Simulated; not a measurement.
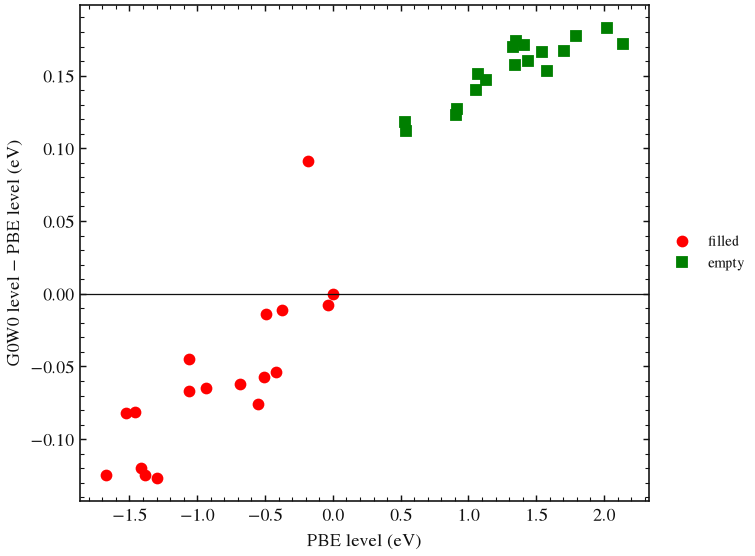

Change of each level from PBE to G0W0 against its PBE energy, both sets counted from their own valence top.

System: SnGeTe$_{2}$, space group Cm, 4 atoms in the primitive cell, relaxed with r2SCAN; a = 4.52 Å, b = 4.52 Å, c = 7.52 Å, α = 106.00°, β = 106.00°, γ = 57.26°. Starting point: PBE, built-in PAW set, no spin polarisation, no spin-orbit coupling, 4×4×2 k mesh, 420 eV cutoff, fixed occupations. Many-body step: G0W0 with empty bands 365, screening cutoff 120 eV and frequency treatment contour deformation.

### By how much does the gap open?

Over the k points that were corrected, the smallest gap goes from 0.53 eV in PBE (Γ to N) to 0.65 eV in G0W0 (Γ to N), a change of +0.12 eV (+22 %).

### Is the valence band stretched or squeezed?

Down to 1.7 eV under the top, the filled levels drop by about 0.08 eV more for each eV of depth, so the valence band is stretched by about 8 %.

### What are the quasiparticle weights at the band edges?

The quasiparticle weight (renormalisation factor) lies between 0.74 and 0.76 for the top filled and first empty levels.

| k point | PBE direct gap (eV) | G0W0 direct gap (eV) |
| --- | --- | --- |
| Γ | 0.54 | 0.65 |
| N | 0.57 | 0.69 |
| Y | 1.24 | 1.29 |

The k mesh is coarse (spacing up to 0.44 Å⁻¹), so the values aren't converged. The GW screening of so narrow a gap isn't settled on this k mesh. Spin-orbit coupling is left out, which matters for Te, Sn and Ge. The cell was built by a generator and needn't be a form met in nature. Bands, cutoffs and mesh are finite, so these values aren't at the basis limit.

Timing: the run behind this (4 atoms in its input) took 27 s on one NVIDIA H100 GPU, with 2 threads of AMD EPYC 7R13 (Zen 3). The host was shared, so the time is rough. The program was a development build.
